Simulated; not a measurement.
**Band-structure calculation of ZnCdS2**

System: ZnCdS2 (P-4m2, 4 atoms in the cell).
Method: DFT, r2SCAN, plane waves, PAW, no spin polarisation.

The structure was built on a prototype by a generator; it need not be a known phase. The geometry comes from this level: r2SCAN (a point of a series of strains). It belongs to a series of runs on one base structure; here: hydrostatic strain +2.4%.

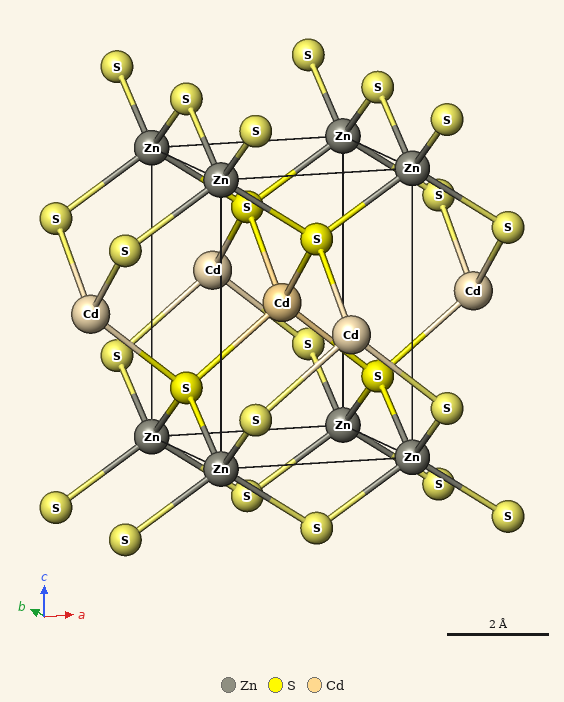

The structure as given in the input (ball-and-stick view of the cell of the calculation, seen slightly off an axis; neighbours outside the cell are drawn fainter). Near neighbours in the crystal (not all of them lie inside the picture): Zn has 4 S at 2.41 Å; S has 2 Cd at 2.59 Å and 2 Zn at 2.41 Å; Cd has 4 S at 2.59 Å.

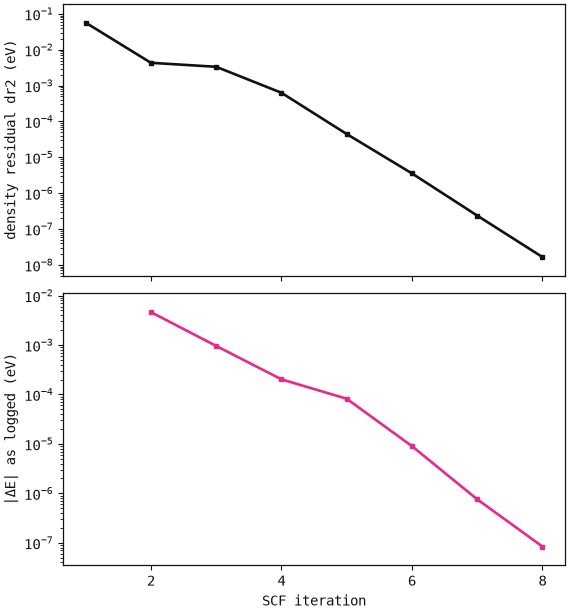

Convergence of the self-consistent field: density residual dr2 and size of the energy change against the SCF iteration. The residual falls at every step.

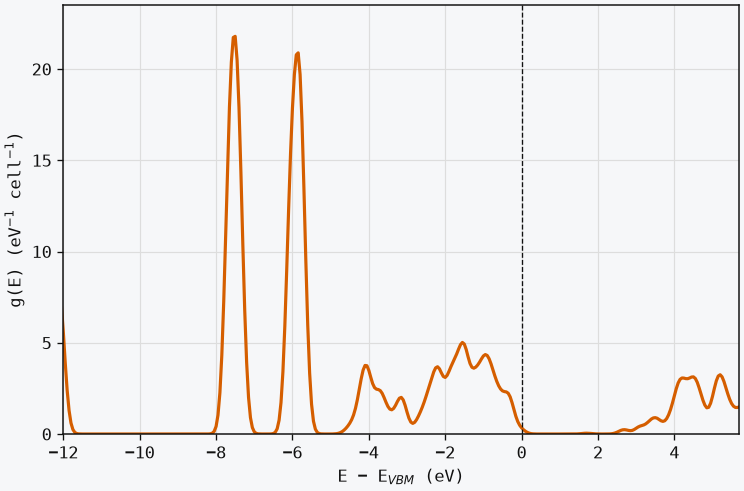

Density of states (the curve is built from the levels of the k mesh with Gaussians 0.3 eV wide, which also blur the band edges), with energies from the valence-band top. There is a gap of 1.71 eV on the k-point mesh. Small ripples come from the finite k-point mesh.

These pictures come from the run below.

Input file
```yaml
crystal:
  lattice:
    - [4.0519166045, 0.0, 0.0]
    - [0.0, 4.0519166045, 0.0]
    - [0.0, 0.0, 5.8363592167]
  atoms:
    - { symbol: Zn, position: [0.0, 0.0, 0.0] }
    - { symbol: S, position: [0.0, 0.5, 0.2248098237] }
    - { symbol: Cd, position: [0.5, 0.5, 0.5] }
    - { symbol: S, position: [0.5, 0.0, 0.7751901763] }
kpoints:
  mp_grid: { grid: [6, 6, 4] }
  band_path:
    path:
      - [0.0, 0.0, 0.0]
      - [0.0, 0.5, 0.0]
      - [0.5, 0.5, 0.0]
      - [0.0, 0.0, 0.5]
      - [0.0, 0.5, 0.5]
      - [0.5, 0.5, 0.5]
    npoints: 1
hamiltonian:
  xc: r2scan
scf:
  occupations: { method: fixed }
  n_extra_bands: 5
output:
  forces: true
  stress: true
  eigenvalues: true
```

Launch command:
```bash
dft run input.yaml --threads 4 --pin off --max-ram 3686MiB --backend cpu --events-out ev --progress --plain --runs-dir out
```

What the program printed
```
scf.n_extra_bands = 5 over 22 filled bands (N_el = 44.0): the run solves 27 bands
Engine: dft, aarch64-unknown-linux-gnu
Pseudopotentials: kind: paw
Pseudopotential: Zn, paw, valence charge 12, recommended cutoff 500 eV (meta_gga), Zn.paw
Pseudopotential: S, paw, valence charge 6, recommended cutoff 500 eV (meta_gga), S.paw
Pseudopotential: Cd, paw, valence charge 20, recommended cutoff 500 eV (meta_gga), Cd.paw
Functional definition: r2SCAN
  parameter k0 = 0.174
  parameter k1 = 0.065
  parameter a1 = 4.9479
  exchange = r2scan_x(k0 = k0, k1 = k1, a1 = a1)
  correlation = r2scan_c
Crystal: 4 atoms, lattice volume = 95.822 Å³
Basis set: ecut = 500 eV, 2461 PW (Γ), exchange–correlation on 120×120×180 points (64 copies of the dense FFT grid, shifted against one another)
Bands: 27, of which v1, the nominal top of the filled ones, is band 22 counted from 1 (21 counted from 0)
Symmetry: 8 space group operations
Space group: P-4m2 (ITA 115), of the structure as read, at distance tolerance 4.6e-5 Å
k-points: 30 of 144 (time reversal used)
Non-local potential: Zn, projectors of the file, l = 0: 2, l = 1: 2, l = 2: 3, l = 3: 1
Non-local potential: S, projectors of the file, l = 0: 2, l = 1: 2, l = 2: 2
Non-local potential: Cd, projectors of the file, l = 0: 3, l = 1: 2, l = 2: 2, l = 3: 1
PAW form: soft (Blöchl's): semilocal exchange-correlation on the pseudo side does not see the compensation charge
PAW frozen core: Zn, regenerated for the run's functional (the file was generated under x = pbe(κ = 0.804, μ = 0.2195149727645171), c = pbe(β = 0.06672455060314922))
PAW frozen core: S, regenerated for the run's functional (the file was generated under x = pbe(κ = 0.804, μ = 0.2195149727645171), c = pbe(β = 0.06672455060314922))
PAW frozen core: Cd, regenerated for the run's functional (the file was generated under x = pbe(κ = 0.804, μ = 0.2195149727645171), c = pbe(β = 0.06672455060314922))
PAW one-centre angular grid: Zn, 590 points (default); XC on 261 of its mesh's 2673 points in the sphere
PAW one-centre angular grid: S, 302 points (default); XC on 160 Gauss nodes
PAW one-centre angular grid: Cd, 590 points (default); XC on 160 Gauss nodes
Initial density: superposition of atomic densities (neutral atoms: chi_scale 0, normalization atom), corrected by the library's trained network
Initial wavefunctions: pseudopotential atomic-orbital guess
Functional: x = r2scan, c = r2scan; τ floored in thin density (d = 2e-4 eV/Å³)
SCF iter   1: F=—  HF=-13408.891424 eV  |F-HF|=—  |Δ(HF+E_count)|=         —  Δρ=1.10e-2  dr2=5.71e-2  dr2_τ=2.01e-2  ethr=1.77e-3  ⟨swp⟩=4.9  Hψ=2953  notcnv=0  defer=83
preconditioner: auto → Resta (q_TF=auto, 2.396 Å⁻¹)  ε∞=4.9  [insulator: Δε(μ)=1.685 eV  Ē_g=11.589 eV  n_scr=20 (ndim 8)  ℏωp=22.8 eV  f_vac=0.100  ε∞_Penn≈4.9]
SCF iter   2: F=—  HF=-13408.896046 eV  |F-HF|=—  |Δ(HF+E_count)|=   4.62e-3  Δρ=2.92e-3  dr2=4.33e-3  dr2_τ=7.12e-4  ethr=1.30e-4  ⟨swp⟩=2.0  Hψ=1444  notcnv=0  defer=87
SCF iter   3: F=—  HF=-13408.895089 eV  |F-HF|=—  |Δ(HF+E_count)|=   9.57e-4  Δρ=2.68e-3  dr2=3.35e-3  dr2_τ=1.86e-4  ethr=9.84e-6  ⟨swp⟩=2.0  Hψ=1237  notcnv=0  defer=89
SCF iter   4: F=—  HF=-13408.895291 eV  |F-HF|=—  |Δ(HF+E_count)|=   2.02e-4  Δρ=1.08e-3  dr2=6.32e-4  dr2_τ=3.25e-5  ethr=7.61e-6  ⟨swp⟩=2.0  Hψ=841  notcnv=0  defer=89
SCF iter   5: F=—  HF=-13408.895373 eV  |F-HF|=—  |Δ(HF+E_count)|=   8.18e-5  Δρ=2.43e-4  dr2=4.47e-5  dr2_τ=3.29e-6  ethr=1.44e-6  ⟨swp⟩=2.5  Hψ=1459  notcnv=0  defer=64
SCF iter   6: F=—  HF=-13408.895382 eV  |F-HF|=—  |Δ(HF+E_count)|=   9.00e-6  Δρ=6.23e-5  dr2=3.56e-6  dr2_τ=6.58e-8  ethr=1.02e-7  ⟨swp⟩=2.5  Hψ=1294  notcnv=0  defer=30
SCF iter   7: F=—  HF=-13408.895382 eV  |F-HF|=—  |Δ(HF+E_count)|=   7.57e-7  Δρ=1.46e-5  dr2=2.37e-7  dr2_τ=7.53e-9  ethr=8.09e-9  ⟨swp⟩=2.3  Hψ=1318  notcnv=0  defer=30
SCF iter   8: F=-13408.895382 eV  HF=-13408.895382 eV  |F-HF|=1.29e-8  |Δ(HF+E_count)|=   8.38e-8  Δρ=4.38e-6  dr2=1.65e-8  dr2_τ=9.93e-10  ethr=2.27e-10  ⟨swp⟩=9.2  Hψ=4176  notcnv=0
SCF 1 converged in 8 iterations: F = -13408.895382 eV  dr2 = 1.65e-8
  greatest PAW one-centre occupation: 1.002 electrons in one spin orbital (limit 2), on the Cd atom at site 2 (counted from 0), in its partial waves of l = 1
NSCF: frozen V_eff on 6 k-points
SCF converged after 8 iterations
Free energy (F): -13408.895382 eV
Harris-Foulkes:  -13408.895382 eV  (|F-HF|=1.29e-8)
Internal energy: -13408.895382 eV  (E = F + TS)
E sigma→0 (E₀):  -13408.895382 eV
Fermi energy:    5.226591 eV
--- Per-component energies (eV) ---
  E_band       = -571.722660
  E_kinetic    = 845.657987
  E_local      = -6256.931106  (includes V_loc(G=0)·N_el)
  E_nonlocal   = 710.755664
  E_hartree    = 2785.282751
  E_xc         = -473.561859
  E_vxc        = -485.405248  (∫ρ·V_xc dr)
  E_paw        = -7177.246610  (= ΣΔE_a)
  E_vpaw       = -985.330673  (= ΣTr[D̂ρ^β])
  E_aug_tail   = -0.000045  (compensation charges beyond the density's cutoff)
  E_vtau       = 28.963701  (kinetic-family band-sum trace: ∫τ·v_τ [+ j·A + Jᵃ·Aᵃ] dr)
  E_ewald      = -3841.885241
  E_core_change = -0.966923  (= ΣΔE_core)
  E_smearing   = -0.000000  (= −TS)
  E_closure    = -0.000000  (closes the sum)
  Σ components = -13408.895382   (vs F -13408.895382, Δ=0.00e0)
--- Forces (eV/Å), atoms counted from 1 ---
  atom   1  Zn    -0.00000000     0.00000000     0.00000000
  atom   2  S      0.00000000    -0.00000000     0.00253313
  atom   3  Cd    -0.00000000     0.00000000     0.00000000
  atom   4  S      0.00000000    -0.00000000    -0.00253313
  max |Σ_I F_I| component: 4.86e-17 eV/Å
--- Stress (GPa, compression-positive) ---
       -4.129539       0.000000       0.000000
        0.000000      -4.129539      -0.000000
        0.000000      -0.000000      -4.253057
  P = ⅓ Tr σ = -4.1707 GPa (-41.707 kbar)
--- Band table (eV; the first three rows and the last of 30) ---
  k-point 0: bands = ["-98.8284", "-59.0005", "-59.0005", "-58.9704", "-7.5837", "-6.7908", "-2.4763", "-2.4763", "-2.3591", "-2.3161", "-2.1876", "-0.8439", "-0.8439", "-0.7383", "-0.5983", "-0.5324", "1.1696", "3.3489", "3.3489", "5.0802", "5.2266", "5.2266", "6.9320", "9.2336", "9.7653", "12.2318", "12.2318"]
  k-point 1: bands = ["-98.8284", "-59.0005", "-59.0005", "-58.9704", "-7.4960", "-6.8889", "-2.4769", "-2.4769", "-2.4331", "-2.2999", "-2.1873", "-0.8567", "-0.8567", "-0.7928", "-0.6463", "-0.5328", "1.6871", "3.5617", "3.5617", "4.1417", "4.9293", "4.9293", "7.9974", "9.4615", "9.8407", "11.5578", "12.7173"]
  k-point 2: bands = ["-98.8284", "-59.0005", "-59.0005", "-58.9704", "-7.3619", "-7.0337", "-2.4941", "-2.4774", "-2.4774", "-2.2943", "-2.1870", "-0.8692", "-0.8692", "-0.8490", "-0.6627", "-0.5331", "2.8140", "2.8162", "3.9330", "3.9330", "4.4789", "4.4789", "9.2893", "9.3901", "10.3237", "10.4467", "13.5183"]
  k-point 29: bands = ["-98.8284", "-59.0009", "-59.0009", "-58.9704", "-6.8082", "-6.8082", "-2.3807", "-2.2830", "-2.2117", "-2.1085", "-2.1085", "-0.7384", "-0.7114", "-0.5881", "-0.4434", "-0.4434", "0.7969", "1.8693", "2.8834", "3.0107", "3.0107", "3.0266", "10.8287", "11.0396", "11.0396", "11.2978", "12.9184"]
```

Summary

| quantity | value |
| --- | --- |
| outcome | converged |
| space group (tolerance 0.01 Å) | P-4m2 (115) |
| electrons treated | 44 |
| free energy | −13408.8954 eV |
| Fermi energy | 5.227 eV |
| gap on the k-point mesh | 1.71 eV |
| pressure | −4.17 GPa |
| largest force (length of the vector) | 0.003 eV/Å |
| hardware | 4 threads of an Arm (aarch64) CPU, shared host |
| wall time | 7.2 s (CPU time 28 s) |
| peak memory | 0.54 GiB |
